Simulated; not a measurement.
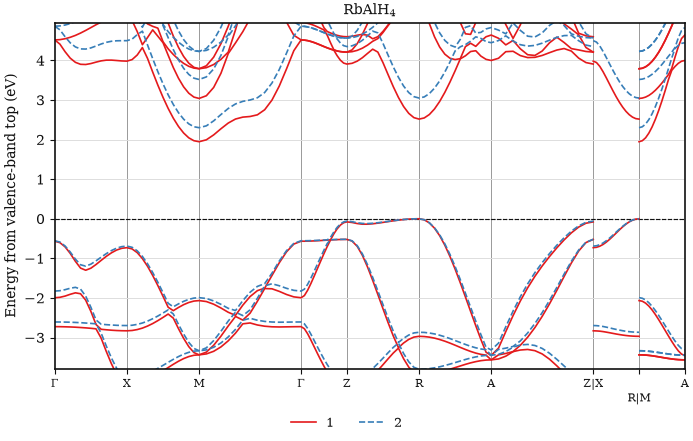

Band structures of RbAlH4, space group P4/mmm, 6 atoms in the cell, by two methods on the same cell. Each is counted from its own valence-band top.

Which curve is which? The methods: LDA, PBE.

1 is LDA; 2 is PBE. LDA gives a gap of 1.95 eV along the path and PBE gives a gap of 2.30 eV along the path.

Settings. LDA: DFT LDA, scalar-relativistic, plane waves, PAW, no spin polarisation, 8×8×6 k mesh, 420 eV cutoff, Gaussian smearing of 0.02 eV. PBE: DFT PBE, scalar-relativistic, plane waves, PAW, no spin polarisation, 8×8×6 k mesh, 420 eV cutoff, Gaussian smearing of 0.02 eV.

The structure is an invented one, so it need not be a known or stable phase.

Cost: of two timed runs behind this (inputs of 6 atoms), the shorter needed 51 s of wall time and the longer 53 s, on one thread of Arm Neoverse V1. The hosts were shared, and the program was a development build.
